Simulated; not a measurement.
**WSe₂: density, localisation and related maps**

The calculation's input:

```
crystal:
  lattice:
    - [1.6510739551, 0.9532479924, 6.579647969]
    - [-1.6510739551, 0.9532479924, 6.579647969]
    - [0.0, -1.9064959848, 6.579647969]
  atoms:
    - { symbol: W, position: [-1.83143e-05, -1.83143e-05, -1.83143e-05] }
    - { symbol: Se, position: [0.4176504313, 0.4176504313, 0.4176504313] }
    - { symbol: Se, position: [0.2490345496, 0.2490345496, 0.2490345496] }
kpoints:
  mp_grid: { grid: [10, 10, 10] }
  band_path:
    path:
      - [0.0, 0.0, 0.0]
      - [-0.5, -0.5, -0.5]
      - [-0.5, -0.1806598081, -0.8193401919]
      - [-0.1806598081, 0.1806598081, -0.5]
      - [0.0, 0.0, -0.5]
      - [0.0, 0.340329904, -0.340329904]
      - [-0.340329904, 0.0, -0.659670096]
      - [-0.5, 0.0, -0.5]
      - [0.0, 0.182292, -0.184896]
      - [-0.1625938273, 0.1625938273, -0.5]
    npoints: 1
hamiltonian:
  xc: lda
scf:
  occupations: { method: fixed }
  n_extra_bands: 4
output:
  forces: true
  stress: true
  eigenvalues: true
  write_density: true
  write_potential: true
  elf: true
  volumetric_format: npy
```

Launched as:

```sh
dft run input.yaml --threads 2 --pin off --max-ram 2211MiB --backend cpu --events-out ev --progress --plain --runs-dir out
```

Below, planes, directions and counts refer to the conventional cell (a = 3.30 Å, b = 3.30 Å, c = 19.74 Å, α = 90.00°, β = 90.00°, γ = 120.00°).

Space group R3m; started from the 3R (MoS2) bulk prototype, which need not be the ambient phase; computed pressure about −4 GPa in this cell.

The calculation used DFT, LDA, plane waves, PAW.

In a PAW calculation such maps are meaningful between the atoms, not at the nuclei.

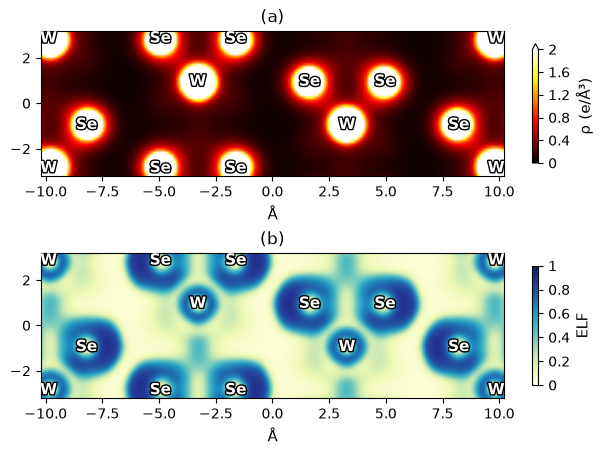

Figure 1. (a) valence electron density; (b) electron localisation function on the (110) plane of the conventional cell.

Interpret the plot.

Atoms in the plane: W and Se. W–Se (2.53 Å): the density is about 0.55 e/Å³ at the midpoint; the ELF is about 0.55 at the midpoint. Between the atoms the lowest density in this plane is 0.01 e/Å³. The features right at W lie inside the PAW spheres, where the map follows smoothed inner orbitals and isn't to be read closely.

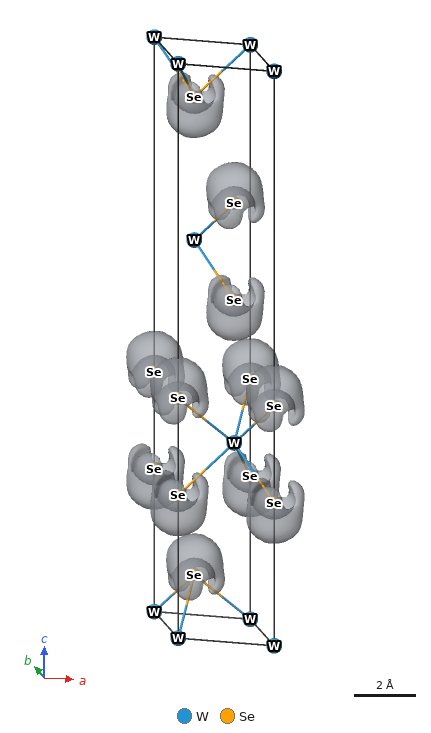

Figure 2. Isosurface of the electron localisation function at 0.75 (grey), seen slightly off an axis. Core shells and regions of very low density are left out. Sticks mark near contacts.

What do the ELF domains correspond to?

At this value the surface marks out six regions wrapped around Se (the valence shell of each), counted in one cell of 9 atoms. Regions shared between cells count once.

Metal or insulator at this level of theory?

It is gapped, with a Kohn–Sham gap of 1.0 eV at the computed k-points (the band edges may lie off the mesh, which would make the gap smaller).

Time and hardware: the LDA single point behind this (3 atoms in its input) took 16 s on 2 threads of Arm Neoverse V1, with a peak memory of 0.46 GiB. The host was shared, and the program was a development build.
